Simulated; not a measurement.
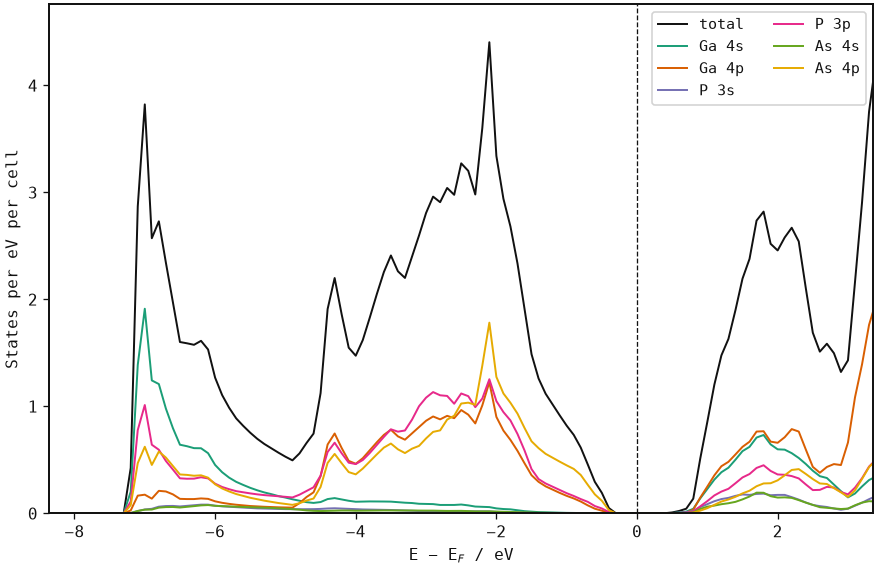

Density of states of Ga2AsP, space group P3m1 (No. 156), 4 atoms in the cell. Computed with an electronic-structure code: DFT PBE, scalar-relativistic, plane waves, PAW, no spin polarisation, 12×12×4 k mesh, 420 eV cutoff. Energies are counted from the Fermi level. The partial curves are projected on Löwdin-orthogonalised atomic shells.

There is a gap; over the k points computed it is 0.71 eV. By projected weight, the top eV of the valence band is As 4p (55 %), P 3p (25 %) and Ga 4p (20 %); the bottom eV of the conduction band is Ga 4p (30 %), Ga 4s (30 %) and P 3p (15 %). The upper group of valence states starts about 6.8 eV under the valence-band top (which lies at −0.4 eV on this axis), with a gap beneath it; it holds about 12 electrons a cell.

The structure is an invented one, so it need not be a known or stable phase.

The PBE single point behind this (4 atoms in its input) took 2 min of wall time on one thread of Arm Neoverse V2, with a peak memory of 0.58 GiB. The host was shared with other jobs. The program was a development build.
